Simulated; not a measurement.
Eu8SeS7 (cell with a defect)

```
Eu Se S
1.0
     0.00000    5.98618   -5.98618
    -5.98618    0.00000   -5.98618
    -5.98618    5.98618    0.00000
Eu Se S
8 1 7
Direct
  0.75300 0.74700 0.24700
  0.25000 0.75000 0.25000
  0.75300 0.25300 0.24700
  0.24700 0.25300 0.24700
  0.75300 0.74700 0.75300
  0.24700 0.74700 0.75300
  0.75000 0.25000 0.75000
  0.24700 0.25300 0.75300
  0.50000 0.00000 0.50000
  0.00000 0.00000 0.50000
  0.50000 0.50000 0.50000
  0.00000 0.50000 0.50000
  0.50000 0.00000 0.00000
  0.00000 0.00000 0.00000
  0.50000 0.50000 0.00000
  0.00000 0.50000 0.00000
```

Built by placing these elements on a known structure type; Hubbard U of 6 eV on Eu f only; spin-polarised.

Computed with DFT PBE+U, scalar-relativistic, plane waves, PAW.

Core electrons are frozen (PAW), and the valence fields are smoothed inside the atomic spheres.

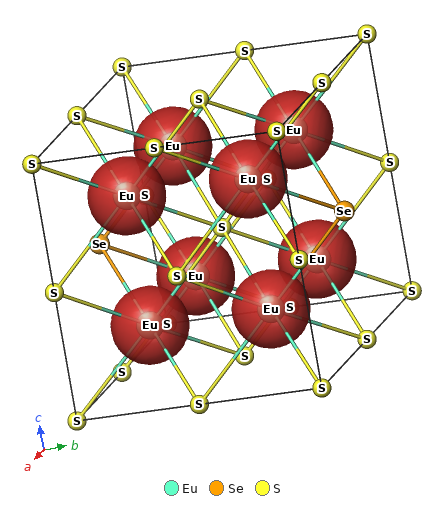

Figure 1. Isosurfaces of the spin density at +0.2 (red) and −0.2 e/Å³ (blue), seen slightly off an axis. Sticks mark near contacts.

Question: Describe the spin distribution.

Answer: The largest spin moments sit on Eu: +6.9 μB (×8) in one cell of 16 atoms, with smaller moments on other sites: Se (up to −0.06 μB) and S (up to −0.06 μB): parallel moments (a ferromagnetic arrangement) in this solution. The cell of the calculation (16 atoms) carries 56.0 μB of net spin moment. Only one sign reaches the isovalue.

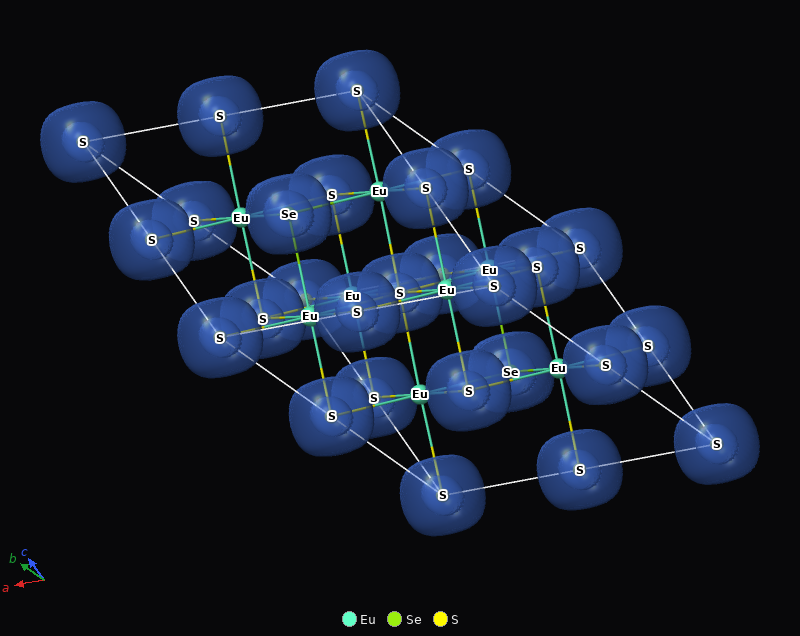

Figure 2. Isosurface of the ELF at 0.75 (blue), seen at an oblique angle. Only the valence region is drawn (cores and ρ < 0.01 e/Å³ removed). Sticks mark near contacts.

Question: Describe the localisation domains.

Answer: The ELF exceeds this value in seven regions wrapped around S (the valence shell of each) and one region wrapped around Se (its valence shell), counted in one cell of 16 atoms. Any copies at cell faces, edges or corners count once. Along the contacts the grid gives the following. Eu–S (2.96 Å): the ELF peaks at about 0.85 in the valence shell of S, 0.9 Å from its nucleus, and drops to about 0.10 between the two atoms; no localised pair shows between them. Eu–Se (3.03 Å): the ELF is about 0.20 at the midpoint (no localised pair shows between them).

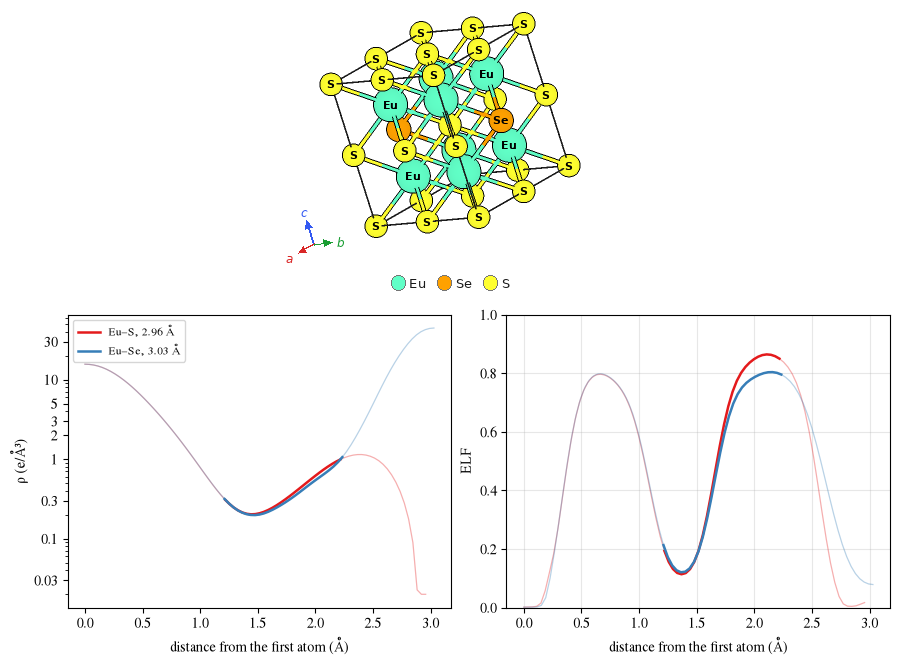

Figure 3. Valence electron density and electron localisation function along straight lines between neighbouring atoms. Thin, pale parts lie inside the atomic spheres. The structure is drawn too.

Question: Compare the contacts.

Answer: Eu–S (2.96 Å): ρ at the midpoint is about 0.2 e/Å³; the ELF peaks at about 0.85 in the valence shell of S, 0.9 Å from its nucleus, and drops to about 0.10 between the two atoms: no shared electron pair shows on this line.
Eu–Se (3.03 Å): ρ at the midpoint is about 0.2 e/Å³; the ELF is about 0.20 at the midpoint (no localised pair shows between them).

Question: Does the calculation make it a metal, or give it a gap?

Answer: It is gapped, with a Kohn–Sham gap of 0.70 eV at the computed k-points (the band edges may lie off the mesh, which would make the gap smaller).

Cost: the PBE+U relaxation behind this (16 atoms in its input) took 14 s of wall time on 8 threads of Intel Xeon 6975P-C (Granite Rapids), with a peak memory of 2 GiB. Launch command: `dft run input.yaml --threads 8 --pin off --max-ram 14336MiB --backend cpu --events-out ev --progress --plain --runs-dir out`. The host was shared, and the program was a development build.
